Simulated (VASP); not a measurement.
```yaml
crystal:
  lattice:
    - [2.18594, -3.73139, -0.06564]
    - [-2.39247, -3.85063, -0.10650]
    - [-0.04732, -0.11509, -4.92007]
  atoms:
    - { symbol: Sr, position: [0.04819, 0.00367, 0.97845] }
    - { symbol: Sn, position: [0.70809, 0.64423, 0.53545] }
    - { symbol: H, position: [0.46872, 0.23658, 0.94238] }
    - { symbol: Ga, position: [0.36837, 0.31184, 0.38473] }
```

Space group P1; a generated structure, not necessarily the stable one; not relaxed (largest force 1.1 eV/Å); computed pressure about 2 GPa in this cell.

Level of theory: Kohn-Sham DFT of a periodic cell, PBE, VASP PAW PBE potentials, recommended (VASP 6.6.1).

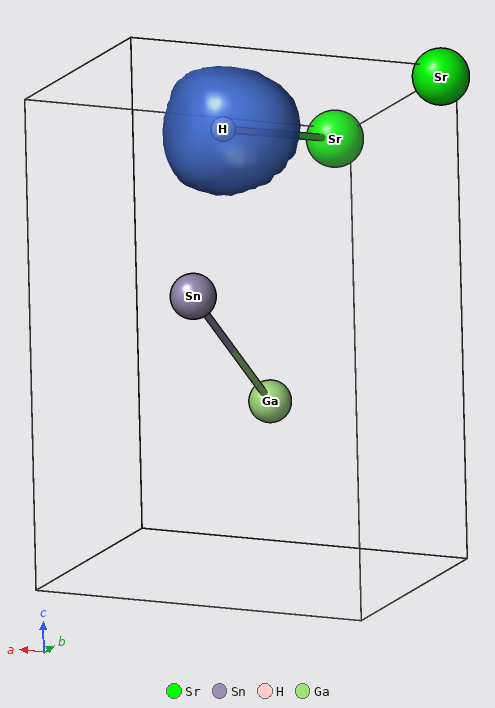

SrGaSnH. Isosurface of the electron localisation function at 0.9 (blue), seen at an oblique angle. Only the valence region is drawn (cores and ρ < 0.01 e/Å³ removed). Sticks mark near contacts.

In a PAW calculation such maps are meaningful between the atoms, not at the nuclei.

Describe the localisation domains.

The surface consists of one region around a hydrogen nucleus, counted in one cell of 4 atoms. Regions shared between cells count once.

Values along some short contacts:
Sr–H (2.23 Å): the ELF climbs to about 1 towards the hydrogen: a hydride-like H with a filled shell, bound largely ionically. Ga–Sn (2.63 Å): the ELF reaches about 0.60 near the midpoint.

Time and hardware: the PBE single point behind this (4 atoms in its input) took 49 s of wall time on one MPI rank of Intel Xeon Platinum 8559C (Emerald Rapids). Launch command: `mpirun -np 1 vasp_std > vasp.out`. The host was shared with other jobs.
